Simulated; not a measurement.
Consider Th3P4.

Input file:

```
crystal:
  lattice:
    - [-4.3, 4.3, 4.3]
    - [4.3, -4.3, 4.3]
    - [4.3, 4.3, -4.3]
  atoms:
    - { symbol: Th, position: [0.25, 0.625, 0.375] }
    - { symbol: Th, position: [0.375, 0.25, 0.625] }
    - { symbol: Th, position: [0.75, 0.875, 0.125] }
    - { symbol: Th, position: [0.125, 0.75, 0.875] }
    - { symbol: Th, position: [0.625, 0.375, 0.25] }
    - { symbol: Th, position: [0.875, 0.125, 0.75] }
    - { symbol: P, position: [0.1585193235, 0.1585193235, 0.1585193235] }
    - { symbol: P, position: [0.8414806765, 0.5, 0.0] }
    - { symbol: P, position: [0.5, 0.0, 0.3414806765] }
    - { symbol: P, position: [0.0, 0.8414806765, 0.5] }
    - { symbol: P, position: [0.3414806765, 0.5, 0.0] }
    - { symbol: P, position: [0.6585193235, 0.6585193235, 0.6585193235] }
    - { symbol: P, position: [0.0, 0.3414806765, 0.5] }
    - { symbol: P, position: [0.5, 0.0, 0.8414806765] }
kpoints:
  mp_grid: { grid: [5, 5, 5] }
scf:
  occupations: { method: fermi_dirac, width: 0.02 }
hamiltonian:
  xc: r2scan
  pseudopotentials: { kind: paw }
output:
  forces: true
  stress: true
  populations: true
  efg: { contact_densities: true }
  write_density: true
  write_potential: true
  elf: true
  volumetric_format: npy
```

Launched as:

```sh
dft run input.yaml --threads 1 --pin off --max-ram 3072MiB --backend cpu --events-out ev --progress --plain --runs-dir out
```

Below, planes, directions and counts refer to the conventional cell (a = 8.60 Å, b = 8.60 Å, c = 8.60 Å, α = 90.00°, β = 90.00°, γ = 90.00°).

Space group I-43d; computed pressure about 3 GPa in this cell.

The calculation used DFT, r2SCAN, plane-wave PAW, default files, scalar-relativistic.

### Predict the valence pseudo-density and electron localisation function between the atoms.

Th–P (2.94 Å): ρ at the midpoint is about 0.31 e/Å³; the ELF peaks at about 0.85 in the valence shell of P, 0.9 Å from its nucleus, and drops to about 0.30 between the two atoms.
Th–P (3.01 Å): ρ at the midpoint is about 0.27 e/Å³; the ELF peaks at about 0.85 in the valence shell of P, 0.9 Å from its nucleus, and drops to about 0.25 between the two atoms.

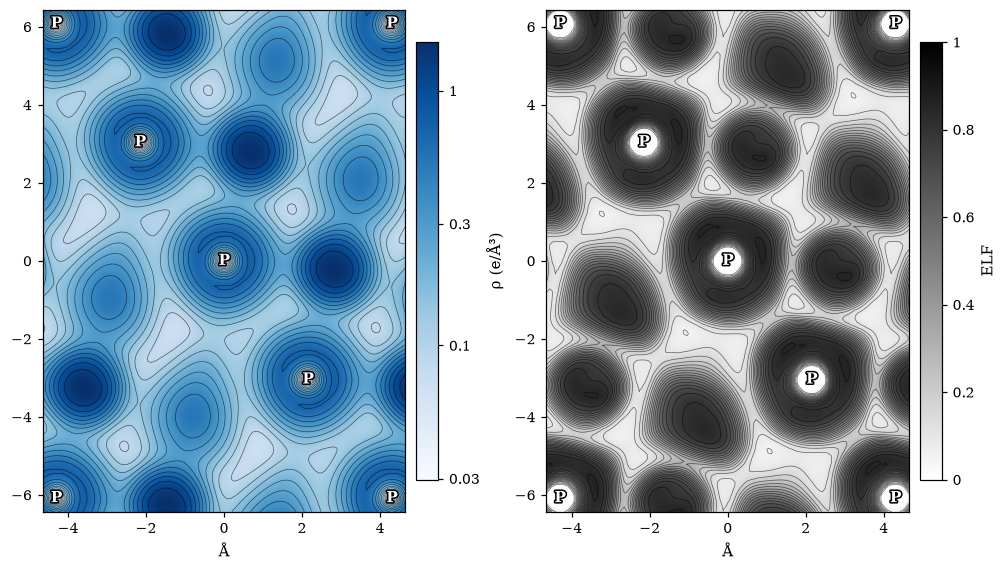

Computed valence pseudo-density and electron localisation function on the (110) plane of the conventional cell, in this order. Atoms just off the plane (Th, 0.8 Å away) can leave unmarked features too.

The density is the valence pseudo-density of a PAW calculation; it isn't the true density close to the nuclei.

Cost: the run behind this (14 atoms in its input) took 36 s (wall time) on one thread of Intel Xeon 6975P-C (Granite Rapids). The host was shared with other jobs. The program was a development build.
